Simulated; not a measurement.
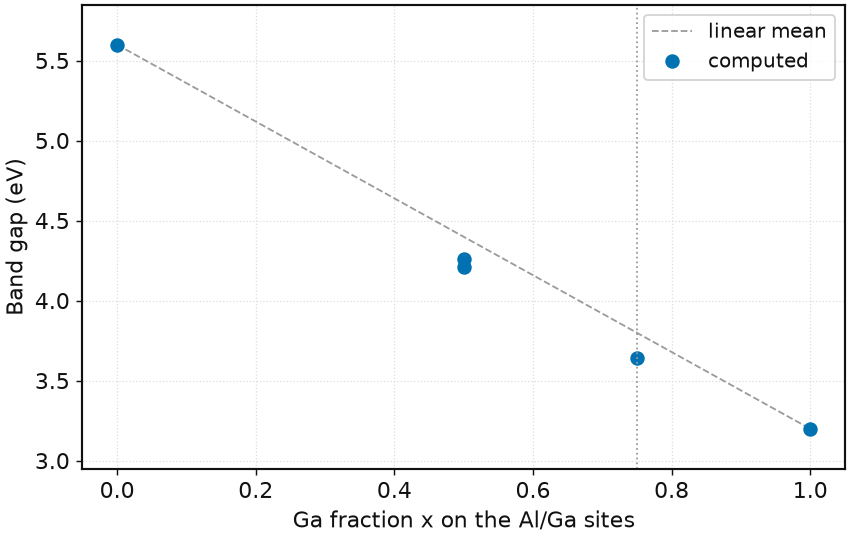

Band gap against composition for ordered alloys between AlN (x = 0) and GaN (x = 1) on the wurtzite lattice, each cell relaxed with r2SCAN. Gaps are the smallest over the k points computed, and direct or indirect in the zone of each ordered cell. Level of theory: HSE06, built-in PAW set, no spin polarisation, no spin-orbit coupling.

| cell | x | atoms | space group | volume (Å³/atom) | gap (eV) | kind |
| --- | --- | --- | --- | --- | --- | --- |
| AlN | 0.00 | 4 | P6_3mc | 10.40 | 5.60 | direct |
| AlGaN$_{2}$ | 0.50 | 4 | P3m1 | 10.90 | 4.21 | direct |
| AlGaN$_{2}$ | 0.50 | 8 | Pmn2_1 | 10.89 | 4.26 | direct |
| AlGa$_{3}$N$_{4}$ | 0.75 | 8 | P3m1 | 11.13 | 3.64 | direct |
| GaN | 1.00 | 4 | P6_3mc | 11.37 | 3.20 | direct |

Question: Estimate the gap of AlGa$_{3}$N$_{4}$ (x = 0.75, 8 atoms, space group Pm).

Answer: The linear mean of the end compounds is 3.80 eV; the mean bowing of the other cells, 0.7 eV, turns it into 3.66 eV. The run gives 3.73 eV (direct), 0.07 eV under the mean: a bowing parameter b = (mean − gap)/[x(1 − x)] of 0.4 eV.

The end compounds differ by 3.0 % in lattice parameter (cube root of the volume). Small ordered cells aren't random alloys; their gaps depend on the ordering. The PAW data sets were made with another functional. AlN, AlGaN$_{2}$, AlGa$_{3}$N$_{4}$ and GaN: the k mesh is thin for exact exchange. AlGaN$_{2}$ and AlGa$_{3}$N$_{4}$: the cell was built by a generator and needn't be a form met in nature. AlGa$_{3}$N$_{4}$: the k mesh is coarse, so the values aren't converged, least of all with exact exchange.

Time and hardware: 5 of the runs behind this (HSE06 single point; inputs of 4 to 8 atoms) took 21 s to 2 min of wall time each (median 95 s), on 2 threads of various AMD EPYC, Arm Neoverse and Intel Xeon processors, plus one NVIDIA H100 GPU for 2 of the runs. The hosts were shared, so the times are rough. The program was a development build.
